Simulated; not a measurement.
```
Ge
1.0
     3.70400    0.00000    0.00000
    -1.85200    3.20776    0.00000
     0.00000    0.00000   28.00000
Ge
2
Direct
  0.33333 0.66667 0.50000
  0.66667 0.33333 0.50000
```

Level of theory: DFT LDA, scalar-relativistic, plane waves, PAW.

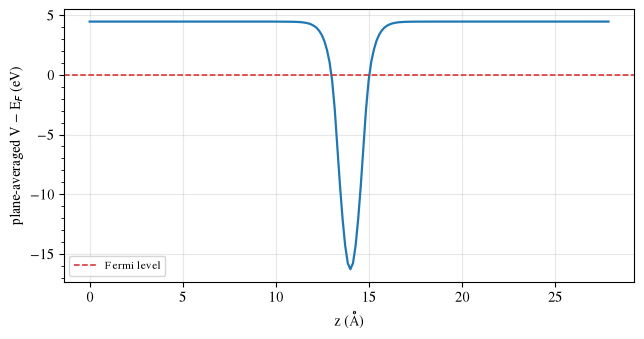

Ge (slab). Plane average of the electrostatic potential energy of an electron across the slab.

In a PAW calculation such maps are meaningful between the atoms, not at the nuclei.

### What is the work function?

The potential is flat in the vacuum, 4.46 eV above the Fermi level; this is the work function, the same on both faces.

### How thick is the slab, and how wide the vacuum?

The outermost nuclei are 0.0 Å apart, in 1 atomic plane; the rest of the cell's height, 28.0 Å, is vacuum.

The LDA single point behind this (2 atoms in its input) took 7.6 s (wall time) on one thread of Arm Neoverse V2, with a peak memory of 0.44 GiB. The host was shared with other jobs. The program was a development build.
